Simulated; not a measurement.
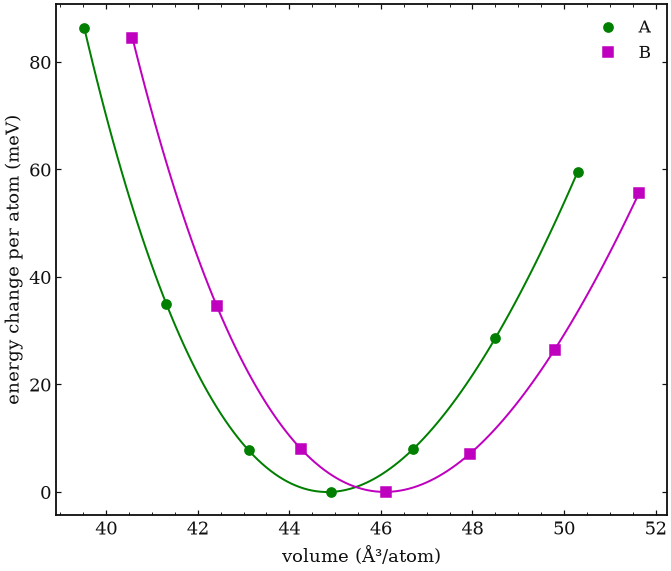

The figure compares two calculations of the energy against volume, each curve from its own zero. The first is for Bi, space group Fd-3m (No. 227).

The cell holds 2 atoms.

Computed with an electronic-structure code: plane-wave DFT, scalar-relativistic PAW made under PBE with cores redone for the functional, no dispersion; the given relaxed cell is scaled uniformly, energy at zero smearing counts from the unscaled cell, pressure at the given Fermi-Dirac smearing is positive in compression. Level: PBEsol, no spin polarisation.

- wave cutoff: 420 eV
- smearing width: 0.1 eV
- k mesh: 9×9×9

In the second, the level changes from PBEsol to LDA, each curve being scaled from that level's own relaxed cell.

Q: Which of A and B is the second calculation, and what did the change do?

A: A. The equilibrium volume falls from 46.09 to 44.83 Å³/atom (−2.7 %) and the bulk modulus rises from 32.7 to 35.1 GPa (+7.3 %).

V0 and the bulk modulus come from third-order Birch–Murnaghan fits.

Cost: 14 timed runs behind this (inputs of 2 atoms) needed 1.7 to 2.7 s of wall time each (median 1.8 s), on 2 threads of Arm Neoverse V1. The hosts were shared with other jobs. The program was a development build.
